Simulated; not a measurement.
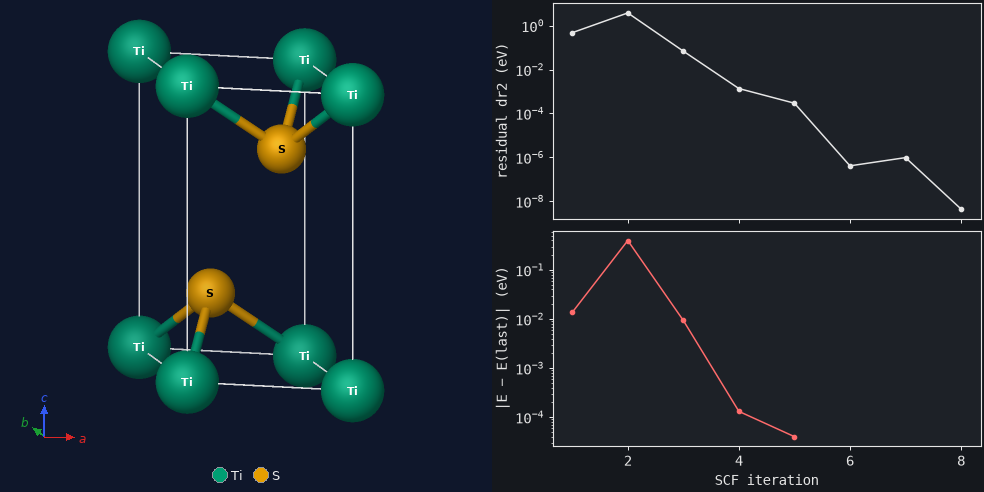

Beside the plot: the structure in its conventional cell.

The plot shows the SCF iterations of a calculation: density residual dr2, distance of the Harris–Foulkes energy from its last value. Energy differences below 3 × 10⁻⁶ eV aren't drawn. The starting density is a sum of atomic densities corrected by a trained network.

System: TiS$_{2}$ (P-3m1, 3 atoms in the cell).
Method: DFT, r2SCAN, plane waves, PAW; cutoff 500 eV, 12×12×4 k-mesh, Fermi–Dirac smearing of 0.02 eV.

### Did the calculation converge?

The run converged; it took 8 iterations. The residual falls unevenly and jumps up by a factor of two or more twice on the way down.

Timing: the r2SCAN single point behind this (3 atoms in its input) took 2.5 s of wall time on 4 threads of Intel Xeon Platinum 8559C (Emerald Rapids). The host was shared with other jobs. The program was a development build.
